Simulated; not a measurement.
## Band-structure calculation, with input and output: NaI

System: NaI (P4/mmm, 2 atoms in the cell).
Method: DFT, PBE, plane waves, PAW, no spin polarisation.

The structure was built on a prototype by a generator. The geometry comes from this level: r2SCAN (a point of a series of strains). It belongs to a series of runs on one base structure; here: biaxial_xy strain +3.1%. Figures and captions count atoms from 1; the log counts them from 0 in places.

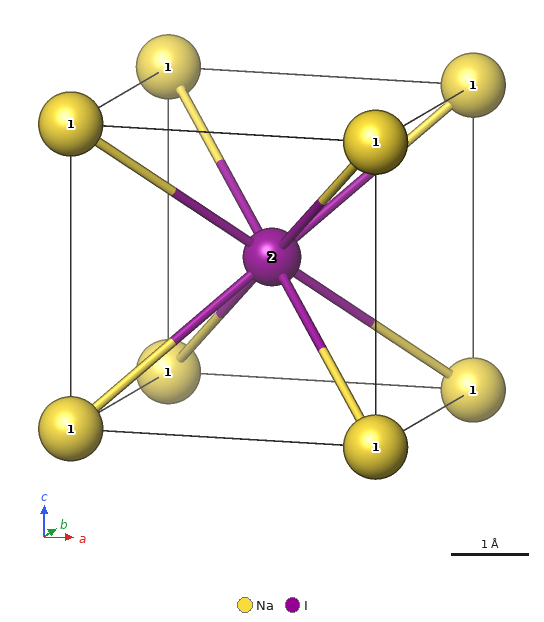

Fig. 1: The structure (ball-and-stick view of the cell of the calculation, seen slightly off an axis; atoms are numbered from 1 in the order of the input). Near neighbours in the crystal (not all of them lie inside the picture): Na has 8 I at 3.57 Å; I has 8 Na at 3.57 Å.

## The input
```yaml
crystal:
  lattice:
    - [4.1674095145, 0.0, 0.0]
    - [0.0, 4.1674095145, 0.0]
    - [0.0, 0.0, 4.0405366633]
  atoms:
    - { symbol: Na, position: [0.0, 0.0, 0.0] }
    - { symbol: I, position: [0.5, 0.5, 0.5] }
kpoints:
  mp_grid: { grid: [6, 6, 6] }
  band_path:
    path: [[0.0, 0.0, 0.0], [0.0, 0.5, 0.0], [0.5, 0.5, 0.0], [0.5, 0.5, 0.5]]
    npoints: 1
hamiltonian:
  xc: pbe
scf:
  occupations: { method: fermi_dirac, width: 0.02 }
  n_extra_bands: 4
output:
  forces: true
  stress: true
  eigenvalues: true
```

Run on 4 threads of an x86-64 CPU, shared host.

Run as:
```bash
dft run input.yaml --threads 4 --pin off --max-ram 3686MiB --backend cpu --events-out ev --progress --plain --runs-dir out
```

## Output
```
scf.n_extra_bands = 4 over 13 filled bands (N_el = 26.0): the run solves 17 bands
Engine: dft, x86_64-unknown-linux-gnu
Pseudopotentials: kind: paw
Pseudopotential: Na, paw, valence charge 9, recommended cutoff 420 eV (normal), Na.paw
Pseudopotential: I, paw, valence charge 17, recommended cutoff 420 eV (normal), I.paw
Functional definition: PBE
  parameter kappa = 0.804
  parameter beta = 0.06672455060314922
  exchange = pbe_x(kappa = kappa, mu = beta*pi^2/3)
  correlation = pbe_c(beta = beta)
Crystal: 2 atoms, lattice volume = 70.173 Å³
Basis set: ecut = 420 eV, 1357 PW (Γ), exchange–correlation on 60×60×60 points (8 copies of the dense FFT grid, shifted against one another)
Bands: 17, of which v1, the nominal top of the filled ones, is band 13 counted from 1 (12 counted from 0)
Symmetry: 16 space group operations
Space group: P4/mmm (ITA 123), of the structure as read, at distance tolerance 4.1e-5 Å
k-points: 40 of 216
Non-local potential: Na, projectors of the file, l = 0: 3, l = 1: 2, l = 2: 1
Non-local potential: I, projectors of the file, l = 0: 2, l = 1: 2, l = 2: 2, l = 3: 2
PAW form: soft (Blöchl's): semilocal exchange-correlation on the pseudo side does not see the compensation charge
PAW one-centre angular grid: Na, 110 points (default); XC on 64 Gauss nodes
PAW one-centre angular grid: I, 590 points (default); XC on 64 Gauss nodes
Initial density: superposition of atomic densities (neutral atoms: chi_scale 0, normalization atom), corrected by the library's trained network
Initial wavefunctions: pseudopotential atomic-orbital guess
Functional: x = pbe(κ = 0.804, μ = 0.2195149727645171), c = pbe(β = 0.06672455060314922)
SCF iter   1: F=—  HF=-9001.558363 eV  |F-HF|=—  |Δ(HF+E_count)|=         —  Δρ=5.24e-4  dr2=2.34e-4  ethr=1.77e-3  ⟨swp⟩=6.8  Hψ=3746  notcnv=0
preconditioner: auto → Resta (q_TF=auto, 2.312 Å⁻¹)  ε∞=2.5  [insulator: Δε(μ)=2.056 eV  Ē_g=10.085 eV  σ=0.020 eV  W_gap=1.00  n_scr=18 (ndim 8)  ℏωp=12.5 eV  f_vac=0.069  D(μ)=0.00/eV (n_scr^D=0)  ε∞_Penn≈2.5]
SCF iter   2: F=—  HF=-9001.558487 eV  |F-HF|=—  |Δ(HF+E_count)|=   1.24e-4  Δρ=6.30e-4  dr2=6.29e-4  ethr=9.00e-7  ⟨swp⟩=3.0  Hψ=1911  notcnv=0
SCF iter   3: F=—  HF=-9001.558387 eV  |F-HF|=—  |Δ(HF+E_count)|=   9.95e-5  Δρ=4.49e-4  dr2=3.27e-4  ethr=9.00e-7  ⟨swp⟩=2.0  Hψ=1145  notcnv=0
SCF iter   4: F=—  HF=-9001.558304 eV  |F-HF|=—  |Δ(HF+E_count)|=   8.31e-5  Δρ=2.92e-4  dr2=1.29e-4  ethr=9.00e-7  ⟨swp⟩=1.4  Hψ=749  notcnv=0
SCF iter   5: F=—  HF=-9001.558277 eV  |F-HF|=—  |Δ(HF+E_count)|=   2.73e-5  Δρ=1.80e-4  dr2=3.64e-5  ethr=4.98e-7  ⟨swp⟩=2.2  Hψ=939  notcnv=0
SCF iter   6: F=—  HF=-9001.558427 eV  |F-HF|=—  |Δ(HF+E_count)|=   1.50e-4  Δρ=4.50e-4  dr2=3.26e-4  ethr=1.40e-7  ⟨swp⟩=2.9  Hψ=1399  notcnv=0
SCF iter   7: F=—  HF=-9001.558314 eV  |F-HF|=—  |Δ(HF+E_count)|=   1.13e-4  Δρ=1.65e-4  dr2=4.60e-5  ethr=1.40e-7  ⟨swp⟩=2.0  Hψ=1160  notcnv=0
SCF iter   8: F=—  HF=-9001.558301 eV  |F-HF|=—  |Δ(HF+E_count)|=   1.24e-5  Δρ=7.06e-5  dr2=8.37e-6  ethr=1.40e-7  ⟨swp⟩=2.0  Hψ=812  notcnv=0
SCF iter   9: F=—  HF=-9001.558299 eV  |F-HF|=—  |Δ(HF+E_count)|=   2.36e-6  Δρ=2.30e-5  dr2=8.77e-7  ethr=3.22e-8  ⟨swp⟩=2.0  Hψ=840  notcnv=0
SCF iter  10: F=-9001.558299 eV  HF=-9001.558299 eV  |F-HF|=1.18e-9  |Δ(HF+E_count)|=   2.88e-7  Δρ=1.20e-6  dr2=1.10e-9  ethr=3.85e-10  ⟨swp⟩=3.6  Hψ=2808  notcnv=0
SCF 1 converged in 10 iterations: F = -9001.558299 eV  dr2 = 1.10e-9
  greatest PAW one-centre occupation: 0.999 electrons in one spin orbital (limit 2), on the Na atom at site 0 (counted from 0), in its partial waves of l = 0
```

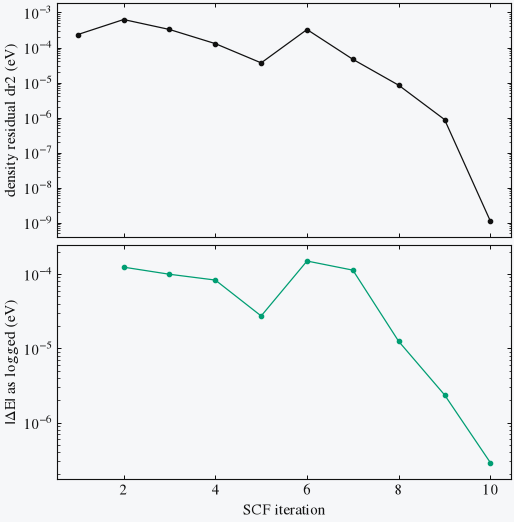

Fig. 2: Convergence of the self-consistent field: density residual dr2 and size of the energy change against the SCF iteration. The residual falls unevenly and jumps up by a factor of two or more 2 times on the way down.

```
NSCF: frozen V_eff on 4 k-points
SCF converged after 10 iterations
Free energy (F): -9001.558299 eV
Harris-Foulkes:  -9001.558299 eV  (|F-HF|=1.18e-9)
Internal energy: -9001.558299 eV  (E = F + TS)
E sigma→0 (E₀):  -9001.558299 eV
Fermi energy:    4.784953 eV
--- Per-component energies (eV) ---
  E_band       = -618.800244
  E_kinetic    = 309.239433
  E_local      = -3338.806519  (includes V_loc(G=0)·N_el)
  E_nonlocal   = 24.446022
  E_hartree    = 1511.244730
  E_xc         = -167.055433
  E_vxc        = -178.715092  (∫ρ·V_xc dr)
  E_paw        = -5079.950210  (= ΣΔE_a)
  E_vpaw       = -457.453576  (= ΣTr[D̂ρ^β])
  E_aug_tail   = -0.000040  (compensation charges beyond the density's cutoff)
  E_ewald      = -2260.676281
  E_smearing   = -0.000000  (= −TS)
  E_closure    = -0.000000  (closes the sum)
  Σ components = -9001.558299   (vs F -9001.558299, Δ=0.00e0)
--- Forces (eV/Å), atoms counted from 1 ---
  atom   1  Na    -0.00000000     0.00000000     0.00000000
  atom   2  I      0.00000000     0.00000000     0.00000000
  max |Σ_I F_I| component: 7.89e-31 eV/Å
--- Stress (GPa, compression-positive) ---
       -1.091272       0.000000       0.000000
        0.000000      -1.091272       0.000000
        0.000000       0.000000       0.250190
  P = ⅓ Tr σ = -0.6441 GPa (-6.441 kbar)
--- Band table (eV; the first three rows and the last of 40) ---
  k-point 0: bands = ["-48.2041", "-39.9662", "-39.9657", "-39.9581", "-39.9581", "-39.9554", "-20.1128", "-20.1082", "-20.1082", "-7.9746", "2.9516", "2.9516", "3.2218", "5.8203", "9.2488", "9.4639", "14.3591"]
  k-point 1: bands = ["-48.2040", "-39.9662", "-39.9656", "-39.9582", "-39.9582", "-39.9550", "-20.1148", "-20.1080", "-20.1080", "-7.9004", "2.3150", "3.0301", "3.0301", "6.4597", "9.4780", "10.2396", "13.2166"]
  k-point 2: bands = ["-48.2039", "-39.9662", "-39.9656", "-39.9583", "-39.9583", "-39.9544", "-20.1186", "-20.1077", "-20.1077", "-7.7419", "1.1250", "3.1985", "3.1985", "7.4151", "10.1314", "10.4112", "11.8986"]
  k-point 39: bands = ["-48.2037", "-39.9665", "-39.9645", "-39.9585", "-39.9585", "-39.9537", "-20.1191", "-20.1120", "-20.1120", "-7.2258", "1.6555", "1.7700", "1.7700", "7.8978", "7.9188", "7.9188", "9.9933"]
```

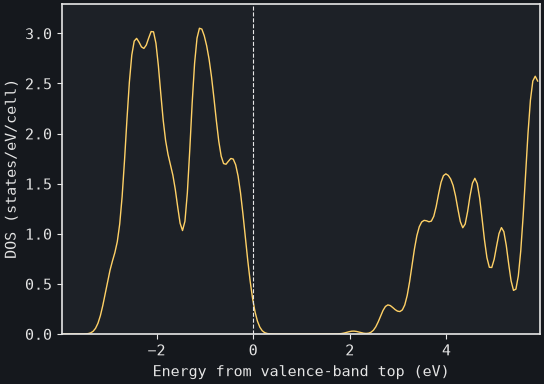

Fig. 3: Density of states (the curve is built from the levels of the k mesh with Gaussians 0.3 eV wide, which also blur the band edges), with energies from the valence-band top. There is a gap of 2.07 eV on the k-point mesh. Small ripples come from the finite k-point mesh.

## Summary

```csv
quantity,value
outcome,converged
space group (tolerance 0.01 Å),P4/mmm (123)
electrons treated,26
free energy,−9001.5583 eV
Fermi energy,4.785 eV
gap on the k-point mesh,2.07 eV
pressure,−0.64 GPa
largest force (length of the vector),under 0.001 eV/Å
wall time,0.77 s (CPU time 2.2 s)
peak memory,0.47 GiB
```

Spin-orbit coupling is left out, which matters for I.
